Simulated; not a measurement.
## Electronic structure of Al₂InAs₃ in real space

Input

```
crystal:
  lattice:
    - [-2.0546128045, 2.0546128045, 8.7408399623]
    - [2.0546128045, -2.0546128045, 8.7408399623]
    - [2.0546128045, 2.0546128045, -8.7408399623]
  atoms:
    - { symbol: Al, position: [0.8294648631, 0.8294648631, 0.0] }
    - { symbol: As, position: [0.25, 0.75, 0.5] }
    - { symbol: Al, position: [0.1705351369, 0.1705351369, 0.0] }
    - { symbol: As, position: [0.592494227, 0.092494227, 0.5] }
    - { symbol: In, position: [0.5, 0.5, 0.0] }
    - { symbol: As, position: [0.907505773, 0.407505773, 0.5] }
kpoints:
  mp_grid: { grid: [8, 8, 8] }
  band_path:
    path:
      - [[0.0, 0.0, 0.0], [1.041814481448e-17, -1.041814481448e-17, 0.5], [0.25, 0.25, 0.25], [-1.771949822187e-17, 0.5, 1.771949822187e-17], [0.0, 0.0, 0.0], [0.5, 0.5, -0.5], [0.2638131793873, 0.7361868206127, -0.2638131793873]]
      - [[-0.2638131793873, 0.2638131793873, 0.2638131793873], [0.0, 0.0, 0.0]]
      - [[1.041814481448e-17, -1.041814481448e-17, 0.5], [-0.02762635877457, 0.02762635877457, 0.5]]
      - [[0.5, 0.5, -0.02762635877457], [0.5, 0.5, -0.5]]
    npoints: 10
hamiltonian:
  xc: pbe
scf:
  occupations: { method: fermi_dirac, width: 0.02 }
  n_extra_bands: 5
output:
  forces: true
  stress: true
  eigenvalues: true
  write_density: true
  write_potential: true
  elf: true
  volumetric_format: npy
```

Command:

```sh
dft run input.yaml --threads 4 --pin off --max-ram 6451MiB --backend cpu --events-out ev --progress --plain --runs-dir out
```

Below, planes, directions and counts refer to the conventional cell (a = 4.11 Å, b = 4.11 Å, c = 17.48 Å, α = 90.00°, β = 90.00°, γ = 90.00°).

Space group I-4m2; started from the ordered alloy on zincblende lattice prototype, which need not be the ambient phase.

Method: DFT, PBE, plane waves, PAW.

The density is the valence pseudo-density of a PAW calculation; it isn't the true density close to the nuclei.

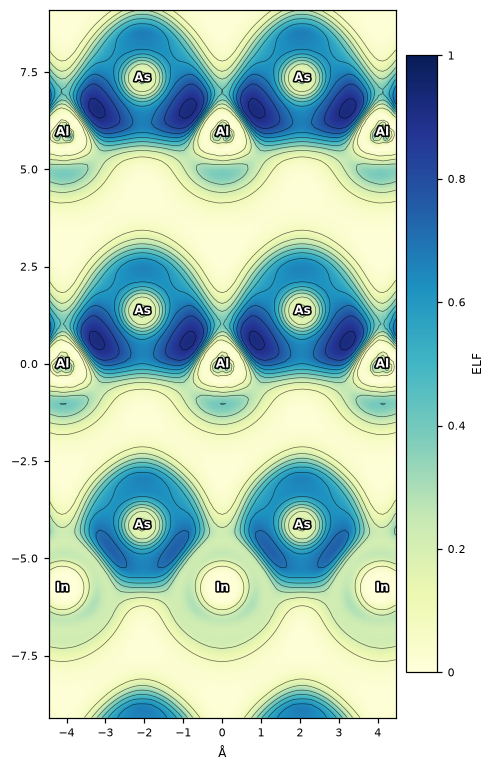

Figure 1. ELF on the (010) plane of the conventional cell.

### Describe what can be read from this map.

- The plane passes through Al, As and In nuclei.
- Al–As (2.47 Å): the ELF peaks at about 0.90 between the atoms, as expected for a shared electron pair.
- In–As (2.61 Å): the ELF is about 0.55 at the midpoint.

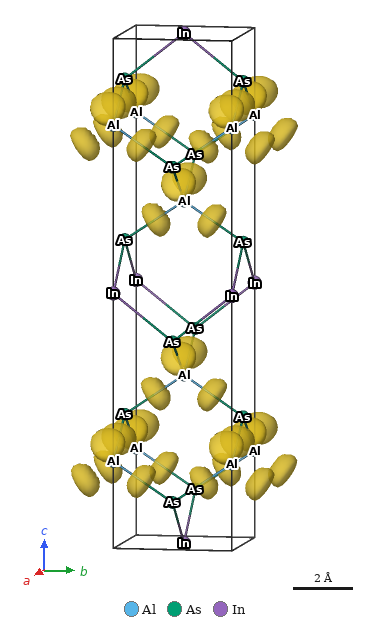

Figure 2. Isosurface of the ELF at 0.8 (yellow), seen slightly off an axis. Core shells and regions of very low density are left out. Sticks mark near contacts.

### Where are the electrons localised?

At this value the surface marks out 16 regions between bonded Al–As atoms (shared pairs), counted in one cell of 12 atoms. Regions shared between cells count once.

### Metal or insulator at this level of theory?

It is gapped, with a Kohn–Sham gap of 1.0 eV on the k-point mesh, an upper bound to the gap of this method.

Run time: the PBE band structure behind this (6 atoms in its input) took 15 s (wall time) on 4 threads of Arm Neoverse V2, with a peak memory of 0.71 GiB. The host was shared, so the time is rough. The program was a development build.
